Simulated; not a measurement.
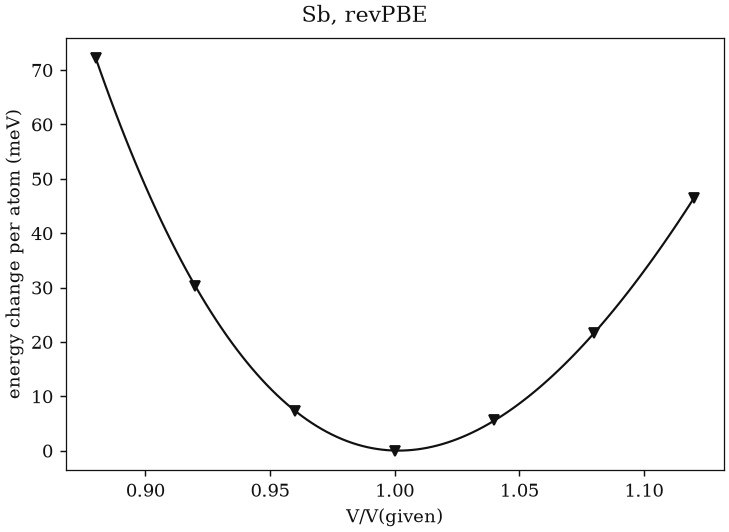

The plot gives the computed energy change per atom against V/V(given) for Sb, space group Fd-3m (No. 227).

Structure:
```yaml
crystal:
  lattice:
    - [0.00000, 3.52704, 3.52704]
    - [3.52704, 0.00000, 3.52704]
    - [3.52704, 3.52704, 0.00000]
  atoms:
    - { symbol: Sb, position: [0.12500, 0.12500, 0.12500] }
    - { symbol: Sb, position: [0.87500, 0.87500, 0.87500] }
```

Method: plane-wave DFT, scalar-relativistic PAW made under PBE with cores redone for the functional, no dispersion; the given relaxed cell is scaled uniformly, energy at zero smearing counts from the unscaled cell, pressure at the given Fermi-Dirac smearing is positive in compression. Level: revPBE, no spin polarisation.

| setting | value |
| --- | --- |
| wave cutoff | 420 eV |
| smearing width | 0.1 eV |
| k mesh | 9×9×9 |

V(given) is 43.88 Å³/atom.

From this curve and the settings, what does the calculation give for the pressure at the same points?

The pressure falls from 4.75 GPa at V/V(given) 0.88 to −2.63 GPa at 1.12, and changes sign near 1.00.

| V/V(given) | pressure (GPa) |
| --- | --- |
| 0.88 | 4.75 |
| 0.92 | 2.83 |
| 0.96 | 1.27 |
| 1.00 | −0.02 |
| 1.04 | −1.07 |
| 1.08 | −1.93 |
| 1.12 | −2.63 |

Time and hardware: 7 timed runs behind this (revPBE equation of state; inputs of 2 atoms) needed 0.82 to 1.1 s of wall time each (median 0.87 s), on 2 threads (processor not recorded). The program was a development build.
